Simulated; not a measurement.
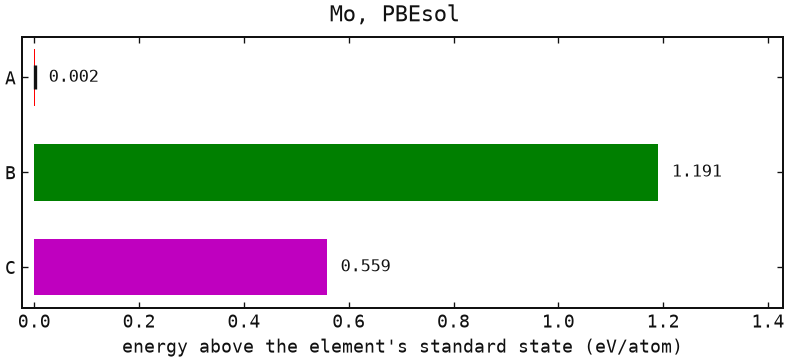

The figure shows the energy above the element's standard state of each starting structure type for Mo. The labels are replaced by letters. In alphabetical order the cases are: alpha-boron type; black phosphorus type; iodine type.

Method: a formula put on the sites of a structure type, uncorrected energy per atom over the elements' standard states (H N O F Cl as gases), plane-wave PAW DFT, cell and atoms relaxed at 0 K and 0 GPa, spin start parallel or as listed, metals to 4 meV/atom. Level: PBEsol, no spin polarisation.

```csv
setting,value
wave cutoff,420 eV
```

The names give the starting types; a cell can relax into another structure.

**Which letter stands for which starting structure type?**

A: iodine type (0.002 eV/atom); B: alpha-boron type (1.191 eV/atom); C: black phosphorus type (0.559 eV/atom).

Time and hardware: 3 timed runs behind this (PBEsol cell relaxation) needed 15 s to 4.7 min of wall time each, on 1 to 4 threads (processor not recorded). The program was a development build.
